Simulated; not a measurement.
**Run report: Cu, geometry relaxation (part 3 of 3)**

Continued. System: Cu (disordered cell, 10 atoms in the cell). Method: DFT PBE, scalar-relativistic, plane waves, PAW; cutoff 420 eV, 3×3×3 k-mesh, Gaussian smearing of 0.1 eV. The run did not end well. It belongs to a series of runs on one base structure; here: atoms packed at random at 1.16 times the crystal's volume.

Geometry of the input (Å; fractional positions):
```
4.9579  -0.0790  -0.0363
-0.0790  5.0746  -0.0707
-0.0363  -0.0707  5.5149
Cu 0.7990  0.4512  0.4283
Cu 0.4202  0.0259  0.9722
Cu 0.5597  0.5807  0.8157
Cu 0.3352  0.4242  0.2096
Cu 0.0669  0.7026  0.7835
Cu 0.2914  0.8591  0.3896
Cu 0.8276  0.8321  0.1709
Cu 0.7325  0.0069  0.6053
Cu 0.2064  0.2574  0.6271
Cu 0.8942  0.2764  0.9939
```

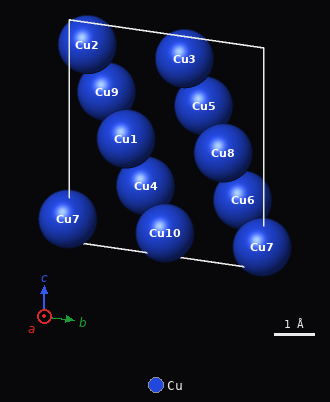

*The geometry at step 15 of the log (spheres-only view of the cell of the calculation, along the a axis; atoms are numbered from 1 in the order of the input).*

**Trajectory as extended XYZ, continued**
```
10
Lattice="4.2994 -0.2782 0.4797 -0.2845 4.7638 -0.0418 0.5509 -0.0155 6.1494" Properties=species:S:1:pos:R:3:forces:R:3 step=7 energy=-66250.57337 pressure_GPa=-0.30
Cu    3.6394    1.9347    3.1758    0.0135  -0.0161  -0.0069
Cu    2.3340    0.0505    6.0786   -0.0023   0.0376  -0.0151
Cu    2.6231    2.4409    5.5247   -0.0121  -0.0041   0.0379
Cu    1.6637    1.7937    1.7321    0.0005   0.0045  -0.0068
Cu    0.5856    3.4802    4.5621    0.0121   0.0042  -0.0376
Cu    0.9941    4.1431    2.2053   -0.0003  -0.0048   0.0065
Cu    3.3179    3.7236    1.2413   -0.0135   0.0161   0.0071
Cu    3.2580   -0.4664    3.7778    0.0117  -0.0303  -0.0203
Cu    1.1592    1.1068    4.0500    0.0022  -0.0377   0.0151
Cu    4.5346    1.3454    6.8305   -0.0117   0.0305   0.0201
10
Lattice="4.2943 -0.3008 0.5143 -0.3087 4.7536 -0.1131 0.5886 -0.0919 6.1629" Properties=species:S:1:pos:R:3:forces:R:3 step=8 energy=-66250.59583 pressure_GPa=-0.09
Cu    3.6586    1.7866    3.1960   -0.0169  -0.0470   0.0204
Cu    2.3585    0.0043    6.0848    0.0037  -0.0045   0.0066
Cu    2.6275    2.3834    5.5547    0.0154   0.0068  -0.0163
Cu    1.6872    1.7665    1.7562    0.0022   0.0203   0.0009
Cu    0.6073    3.3881    4.4838   -0.0153  -0.0069   0.0162
Cu    0.9590    4.0967    2.1194   -0.0025  -0.0199  -0.0009
Cu    3.2818    3.7762    1.1939    0.0170   0.0468  -0.0206
Cu    3.2597   -0.6131    3.7991    0.0229  -0.0005   0.0212
Cu    1.1850    1.0136    4.0667   -0.0036   0.0046  -0.0065
Cu    4.5781    1.3304    6.8668   -0.0228   0.0004  -0.0210
10
Lattice="4.2505 -0.3410 0.5729 -0.3506 4.7720 -0.2323 0.6528 -0.2200 6.1895" Properties=species:S:1:pos:R:3:forces:R:3 step=9 energy=-66250.61127 pressure_GPa=0.03
Cu    3.6440    1.5709    3.2444   -0.0693  -0.1564  -0.0065
Cu    2.3906   -0.0900    6.1110    0.0180  -0.0441   0.0077
Cu    2.6238    2.2877    5.5852    0.0477   0.0658  -0.0469
Cu    1.7002    1.7348    1.7853   -0.0223   0.0929   0.0023
Cu    0.6324    3.2773    4.3796   -0.0474  -0.0660   0.0464
Cu    0.9033    4.0496    1.9898    0.0220  -0.0924  -0.0022
Cu    3.2099    3.8734    1.1038    0.0691   0.1560   0.0062
Cu    3.2584   -0.8295    3.8636    0.0306  -0.0017  -0.1161
Cu    1.2162    0.8829    4.0859   -0.0177   0.0446  -0.0074
Cu    4.5991    1.2818    6.9063   -0.0307   0.0013   0.1166
10
Lattice="4.2723 -0.3663 0.5880 -0.3777 4.7749 -0.3353 0.6678 -0.3320 6.1577" Properties=species:S:1:pos:R:3:forces:R:3 step=10 energy=-66250.66757 pressure_GPa=-0.41
Cu    3.6627    1.3194    3.2427   -0.0878  -0.1000  -0.1285
Cu    2.4054   -0.1594    6.0623    0.0277  -0.0749  -0.0483
Cu    2.6322    2.2187    5.5377    0.0573   0.0359  -0.0056
Cu    1.7307    1.7211    1.7867   -0.0418   0.0489   0.1051
Cu    0.6269    3.1551    4.2534   -0.0577  -0.0365   0.0046
Cu    0.8606    3.9841    1.8464    0.0417  -0.0484  -0.1042
Cu    3.2010    4.0204    0.9785    0.0873   0.0996   0.1286
Cu    3.2729   -1.0490    3.8454    0.0285  -0.0783  -0.2037
Cu    1.2312    0.7581    4.0639   -0.0272   0.0755   0.0482
Cu    4.6362    1.2819    6.8688   -0.0280   0.0781   0.2038
10
Lattice="4.2951 -0.3597 0.5792 -0.3715 4.7890 -0.4099 0.6558 -0.4149 6.0632" Properties=species:S:1:pos:R:3:forces:R:3 step=11 energy=-66250.73612 pressure_GPa=0.47
Cu    3.6577    1.1106    3.1824   -0.0572   0.1699   0.0878
Cu    2.4177   -0.2029    5.9298    0.1150  -0.0274  -0.0744
Cu    2.6491    2.1915    5.4385   -0.0184  -0.0153   0.0530
Cu    1.7463    1.7260    1.7891   -0.1853  -0.1683   0.0195
Cu    0.6131    3.0718    4.0998    0.0181   0.0153  -0.0529
Cu    0.8600    3.9519    1.6860    0.1857   0.1689  -0.0195
Cu    3.2438    4.2082    0.8719    0.0569  -0.1705  -0.0877
Cu    3.2693   -1.2438    3.7295    0.0559  -0.0550  -0.0915
Cu    1.2158    0.6772    4.0184   -0.1148   0.0274   0.0746
Cu    4.6594    1.3587    6.7980   -0.0559   0.0549   0.0911
10
Lattice="4.3024 -0.2868 0.6057 -0.2963 4.8712 -0.4441 0.6824 -0.4553 5.9142" Properties=species:S:1:pos:R:3:forces:R:3 step=12 energy=-66250.93055 pressure_GPa=0.59
Cu    3.5879    1.0716    3.1767   -0.1050   0.0861   0.4239
Cu    2.5544   -0.1989    5.7137    0.2972   0.1146  -0.1536
Cu    2.7208    2.2507    5.3380   -0.0653  -0.0032   0.0494
Cu    1.6802    1.7296    1.8035   -0.2269  -0.1097  -0.1668
Cu    0.6849    3.0990    3.9343    0.0660   0.0043  -0.0479
Cu    1.0433    4.0757    1.5551    0.2269   0.1096   0.1651
Cu    3.4378    4.4467    0.7872    0.1058  -0.0860  -0.4240
Cu    3.2972   -1.3593    3.5418    0.1835  -0.0071   0.0609
Cu    1.1479    0.6776    4.0029   -0.2980  -0.1155   0.1540
Cu    4.7075    1.5512    6.7805   -0.1842   0.0068  -0.0611
10
Lattice="4.2498 -0.3245 0.6400 -0.3345 4.9072 -0.5057 0.7202 -0.5223 5.8854" Properties=species:S:1:pos:R:3:forces:R:3 step=13 energy=-66251.21620 pressure_GPa=0.73
Cu    3.4324    0.9365    3.2434   -0.1447   0.1879   0.1054
Cu    2.6810   -0.2333    5.6334    0.2979   0.1265  -0.2289
Cu    2.6799    2.2289    5.3143   -0.1460   0.0154   0.0371
Cu    1.5638    1.6953    1.7899   -0.2658  -0.1578  -0.0565
Cu    0.7045    3.0364    3.8544    0.1458  -0.0151  -0.0363
Cu    1.1003    4.0926    1.4935    0.2666   0.1571   0.0564
Cu    3.4816    4.5266    0.6800    0.1443  -0.1883  -0.1055
Cu    3.3655   -1.4969    3.5160    0.0966  -0.0578   0.0005
Cu    1.0379    0.5914    4.0412   -0.2980  -0.1264   0.2288
Cu    4.6032    1.5305    6.7985   -0.0967   0.0585  -0.0010
10
Lattice="4.2173 -0.3790 0.6510 -0.3888 4.9696 -0.4849 0.7334 -0.5006 5.8385" Properties=species:S:1:pos:R:3:forces:R:3 step=14 energy=-66251.38638 pressure_GPa=0.82
Cu    3.2729    0.9387    3.2659   -0.0294  -0.0457  -0.1949
Cu    2.8065   -0.1988    5.5277   -0.2347   0.0277   0.0860
Cu    2.6052    2.2890    5.2892   -0.0805   0.0227   0.1333
Cu    1.4188    1.6777    1.7650   -0.1154   0.0146   0.0413
Cu    0.7103    3.0571    3.8382    0.0802  -0.0229  -0.1335
Cu    1.1631    4.1692    1.5238    0.1157  -0.0149  -0.0409
Cu    3.5265    4.5290    0.6740    0.0290   0.0457   0.1952
Cu    3.4383   -1.5510    3.4652   -0.0010  -0.0031   0.0517
Cu    0.8978    0.5752    4.0846    0.2348  -0.0275  -0.0862
Cu    4.4831    1.5483    6.7980    0.0013   0.0035  -0.0519
10
Lattice="4.2960 -0.4967 0.6188 -0.5093 5.0153 -0.4899 0.6978 -0.5081 5.7203" Properties=species:S:1:pos:R:3:forces:R:3 step=15 energy=-66251.47896 pressure_GPa=0.05
Cu    3.2607    0.8581    3.1591    0.0117  -0.0020  -0.0009
Cu    2.7857   -0.2464    5.4221    0.0053  -0.0066  -0.0033
Cu    2.5301    2.2608    5.1767    0.0020  -0.0071  -0.0041
Cu    1.3524    1.6610    1.7204    0.0054  -0.0094  -0.0125
Cu    0.6227    3.0583    3.7349   -0.0020   0.0071   0.0041
Cu    1.1026    4.1662    1.4709   -0.0054   0.0095   0.0124
Cu    3.4903    4.4725    0.6510   -0.0117   0.0019   0.0008
Cu    3.5202   -1.6495    3.4037   -0.0045   0.0026   0.0011
Cu    0.8764    0.5501    3.9794   -0.0053   0.0066   0.0034
Cu    4.4379    1.4566    6.6166    0.0045  -0.0026  -0.0011
10
Lattice="4.3731 -0.6395 0.5497 -0.6539 5.1312 -0.4917 0.6206 -0.5149 5.4993" Properties=species:S:1:pos:R:3:forces:R:3 step=16 energy=-66251.47345 pressure_GPa=0.23 accepted=F
Cu    3.2047    0.7742    2.9896    0.1027   0.0965   0.0829
Cu    2.7465   -0.3023    5.1969    0.0184  -0.0575  -0.0739
Cu    2.4051    2.2649    4.9515    0.0407  -0.0703  -0.0909
Cu    1.2497    1.6629    1.6324    0.2196   0.0024  -0.0231
Cu    0.4867    3.1029    3.5609   -0.0406   0.0703   0.0912
Cu    1.0215    4.2197    1.3807   -0.2197  -0.0022   0.0230
Cu    3.4396    4.4689    0.5733   -0.1024  -0.0965  -0.0832
Cu    3.5949   -1.7891    3.2465   -0.1079   0.0151   0.0153
Cu    0.7993    0.5389    3.8072   -0.0186   0.0574   0.0741
Cu    4.3240    1.3861    6.3073    0.1077  -0.0151  -0.0154
10
Lattice="4.3216 -0.5492 0.5697 -0.5617 5.0842 -0.4954 0.6427 -0.5170 5.6113" Properties=species:S:1:pos:R:3:forces:R:3 step=17 energy=-66251.52508 pressure_GPa=0.01
Cu    3.2388    0.8359    3.0676    0.0018   0.0008   0.0009
Cu    2.7440   -0.2772    5.2975    0.0033  -0.0009  -0.0017
Cu    2.4633    2.2647    5.0499    0.0007  -0.0011  -0.0031
Cu    1.3254    1.6680    1.6685    0.0016  -0.0019  -0.0038
Cu    0.5502    3.0957    3.6494   -0.0007   0.0011   0.0032
Cu    1.0454    4.2095    1.4195   -0.0016   0.0019   0.0038
Cu    3.4536    4.4924    0.5902   -0.0018  -0.0008  -0.0009
Cu    3.5202   -1.7061    3.3153   -0.0007   0.0016   0.0005
Cu    0.8312    0.5535    3.8972   -0.0033   0.0009   0.0017
Cu    4.3765    1.4332    6.4492    0.0007  -0.0016  -0.0005
10
Lattice="4.3330 -0.6112 0.5062 -0.6238 5.1336 -0.5154 0.5720 -0.5411 5.5366" Properties=species:S:1:pos:R:3:forces:R:3 step=18 energy=-66251.54173 pressure_GPa=-0.01
Cu    3.1912    0.7880    2.9776    0.0075   0.0320   0.0137
Cu    2.6807   -0.3247    5.1956    0.0071  -0.0086   0.0007
Cu    2.3679    2.2418    4.9398    0.0067  -0.0065  -0.0157
Cu    1.2801    1.6612    1.6199    0.0167  -0.0039  -0.0104
Cu    0.4597    3.1047    3.5746   -0.0066   0.0066   0.0158
Cu    0.9755    4.2264    1.3579   -0.0167   0.0039   0.0104
Cu    3.3974    4.4884    0.5064   -0.0074  -0.0321  -0.0138
Cu    3.5078   -1.7777    3.2364   -0.0091   0.0200   0.0048
Cu    0.7707    0.5376    3.8342   -0.0071   0.0086  -0.0006
Cu    4.2766    1.3794    6.2996    0.0091  -0.0200  -0.0048
10
Lattice="4.3697 -0.5931 0.4755 -0.6070 5.0501 -0.5549 0.5370 -0.5830 5.5753" Properties=species:S:1:pos:R:3:forces:R:3 step=19 energy=-66251.53319 pressure_GPa=0.05 accepted=F
Cu    3.2072    0.7621    2.9654    0.0003  -0.0002  -0.0026
Cu    2.6695   -0.3628    5.2111   -0.0007   0.0013   0.0000
Cu    2.3661    2.1624    4.9339   -0.0009  -0.0006  -0.0011
Cu    1.2910    1.6206    1.6047    0.0020   0.0013  -0.0024
Cu    0.4500    3.0212    3.5726    0.0009   0.0006   0.0011
Cu    0.9882    4.1459    1.3264   -0.0021  -0.0013   0.0024
Cu    3.4418    4.4114    0.4412   -0.0003   0.0002   0.0026
Cu    3.5109   -1.7627    3.2427    0.0000  -0.0025  -0.0028
Cu    0.7536    0.4963    3.8502    0.0007  -0.0013   0.0000
Cu    4.2820    1.3032    6.2941    0.0000   0.0025   0.0028
10
Lattice="4.3358 -0.5921 0.5003 -0.6049 5.1123 -0.5493 0.5646 -0.5779 5.5410" Properties=species:S:1:pos:R:3:forces:R:3 step=20 energy=-66251.54833 pressure_GPa=0.27
Cu    3.1930    0.7799    2.9618    0.0149   0.0233   0.0600
Cu    2.6788   -0.3523    5.1968   -0.0007   0.0047  -0.0385
Cu    2.3767    2.2060    4.9238   -0.0045  -0.0097  -0.0385
Cu    1.2875    1.6436    1.6048    0.0122   0.0325  -0.0080
Cu    0.4652    3.0663    3.5504    0.0045   0.0091   0.0384
Cu    0.9898    4.2065    1.3284   -0.0122  -0.0325   0.0081
Cu    3.4201    4.4780    0.4717   -0.0148  -0.0230  -0.0600
Cu    3.4978   -1.7743    3.2366    0.0028  -0.0012   0.0479
Cu    0.7680    0.5122    3.8268    0.0007  -0.0041   0.0384
Cu    4.2847    1.3422    6.2872   -0.0028   0.0008  -0.0478
10
Lattice="4.3421 -0.6170 0.4848 -0.6302 5.1134 -0.5545 0.5476 -0.5836 5.5463" Properties=species:S:1:pos:R:3:forces:R:3 step=21 energy=-66251.55069 pressure_GPa=-0.11
Cu    3.1852    0.7626    2.9579    0.0041   0.0022  -0.0075
Cu    2.6630   -0.3692    5.1892   -0.0006  -0.0018   0.0053
Cu    2.3475    2.1877    4.9123    0.0001  -0.0024   0.0022
Cu    1.2753    1.6383    1.5985    0.0074  -0.0035   0.0009
Cu    0.4385    3.0614    3.5539   -0.0001   0.0025  -0.0022
Cu    0.9632    4.1943    1.3214   -0.0074   0.0035  -0.0009
Cu    3.3954    4.4530    0.4468   -0.0041  -0.0023   0.0074
Cu    3.5019   -1.7945    3.2353   -0.0007   0.0040  -0.0077
Cu    0.7533    0.5049    3.8315    0.0005   0.0017  -0.0053
Cu    4.2564    1.3131    6.2702    0.0007  -0.0039   0.0077
10
Lattice="4.3343 -0.6010 0.4939 -0.6140 5.0986 -0.5474 0.5578 -0.5753 5.5637" Properties=species:S:1:pos:R:3:forces:R:3 step=22 energy=-66251.55153 pressure_GPa=0.10
Cu    3.1906    0.7744    2.9745   -0.0006  -0.0002  -0.0003
Cu    2.6694   -0.3554    5.2106    0.0004   0.0001   0.0001
Cu    2.3624    2.1940    4.9370    0.0004   0.0000   0.0000
Cu    1.2838    1.6396    1.6094   -0.0002   0.0000   0.0002
Cu    0.4559    3.0593    3.5720   -0.0004   0.0000   0.0000
Cu    0.9767    4.1889    1.3358    0.0002   0.0000  -0.0002
Cu    3.4042    4.4532    0.4646    0.0006   0.0002   0.0003
Cu    3.4975   -1.7749    3.2482   -0.0005  -0.0002  -0.0002
Cu    0.7629    0.5100    3.8457   -0.0004  -0.0001  -0.0001
Cu    4.2690    1.3286    6.3020    0.0005   0.0002   0.0002
10
Lattice="4.3350 -0.6082 0.4929 -0.6212 5.1104 -0.5476 0.5567 -0.5758 5.5543" Properties=species:S:1:pos:R:3:forces:R:3 step=23 energy=-66251.55165 pressure_GPa=-0.01
Cu    3.1883    0.7724    2.9691    0.0000  -0.0001  -0.0001
Cu    2.6682   -0.3584    5.2017    0.0000   0.0000   0.0000
Cu    2.3577    2.1968    4.9280    0.0000   0.0000   0.0000
Cu    1.2809    1.6419    1.6063    0.0000   0.0000   0.0000
Cu    0.4502    3.0663    3.5651    0.0000   0.0000   0.0000
Cu    0.9703    4.1970    1.3325    0.0000   0.0000   0.0000
Cu    3.3978    4.4583    0.4626    0.0000   0.0001   0.0001
Cu    3.4989   -1.7828    3.2429    0.0000   0.0000  -0.0001
Cu    0.7608    0.5111    3.8390    0.0000   0.0000   0.0000
Cu    4.2651    1.3273    6.2907    0.0000   0.0000   0.0001
```

Run time: the PBE cell relaxation behind this (10 atoms in its input) was stopped at its time limit after 11 min of wall time on 2 threads of Intel Xeon at 2.5 GHz (Skylake/Cascade Lake), with a peak memory of 0.67 GiB. Command: `dft run input.yaml --threads 2 --pin off --max-ram 5120MiB --backend cpu --events-out ev --progress --plain --runs-dir out`. The host was shared, and the program was a development build.
